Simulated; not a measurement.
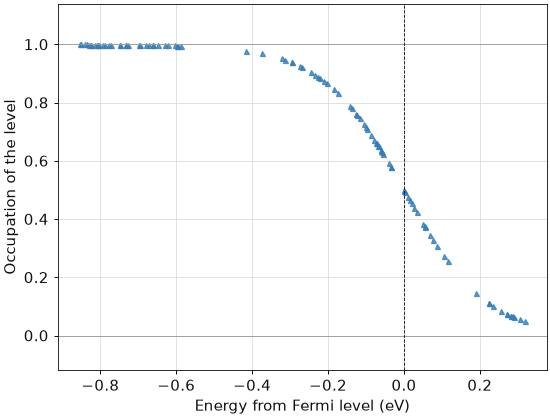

Occupations of the one-electron levels of the k mesh against their energy, from a run on CaRhO$_{3}$, space group Cmcm (No. 63), 10 atoms in the cell, with the program.

**Which smearing scheme was used (Fermi-Dirac, Gaussian, Methfessel-Paxton or cold), and about what width?**

Fermi-Dirac smearing with a width of 0.11 eV. The occupations stay between 0 and 1 and have long exponential tails; the slope at the Fermi level is 1/(4 × width).

Time and hardware: the run behind this (10 atoms in its input) took 29 s on one thread of Arm Neoverse V2. The host was shared, so the time is rough. The program was a development build.
